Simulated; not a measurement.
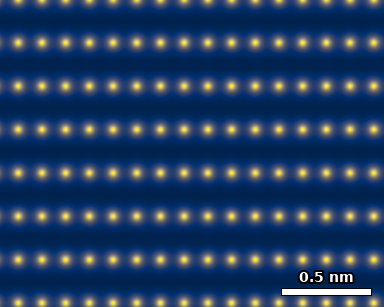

Map of the projected electrostatic potential of Mo (P6_3/mmc, No. 194) along [210]. Computed as the sum of neutral-atom potentials (tabulated electron scattering factors, B = 0.5 Å²) projected along the beam and smoothed by 0.25 Å; brighter is more positive. Structure used: a calculation's starting geometry; the starting structure was generated, so it need not be a known form of this composition.

Interpret the image.

The columns repeat on a rectangular net of 1.35 × 2.48 Å (plane group p2mm). All columns are alike (Mo). The shortest distance between visible columns is 1.35 Å in projection. Along the beam the structure repeats every 4.69 Å (by the cell; the image doesn't show it).

What mean inner potential do neutral atoms give for this crystal?

About 31 V (the sum of the forward scattering factors over the cell volume; bonding usually lowers the true value).

Timing: the HSE06 single point behind this (2 atoms in its input) needed 3.5 min on 4 threads (processor not recorded). The program was a development build.
